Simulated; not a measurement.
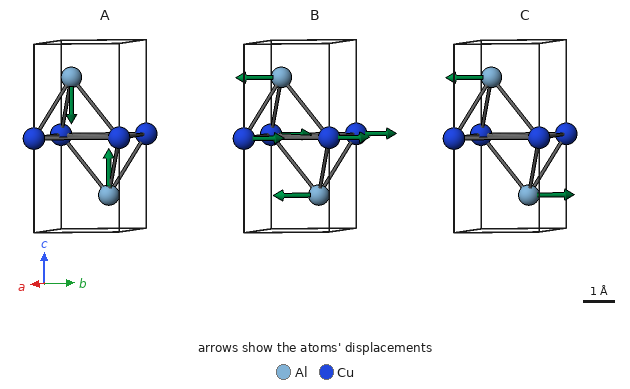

Modes of a crystal of Al$_{2}$Cu (a generated structure), space group P-3m1 (No. 164), at the zone centre (one member of each degenerate set). The green arrows are the displacements of the atoms (eigenvector over the root of the mass), of arbitrary overall length and sign. A ball-and-stick model of the cell of the calculation, seen from a free direction.

All numbers below come from an electronic-structure code, DFT PBE, scalar-relativistic, plane waves, PAW.

The frequencies depend somewhat on the k-mesh and the smearing.

### Which are infrared-active and which Raman-active?

A is A₁g, Raman-active by symmetry (338 cm⁻¹). B is E_u, infrared-active by symmetry (152 cm⁻¹). C is E_g, Raman-active by symmetry (156 cm⁻¹). The crystal has a centre of inversion, so no mode is both. In a metal the free carriers screen the infrared response.

Timing: the PBE phonon run behind this took 31 min of wall time on one thread of Arm Neoverse V1, with a peak memory of 2.1 GiB. The host was shared, and the program was a development build.
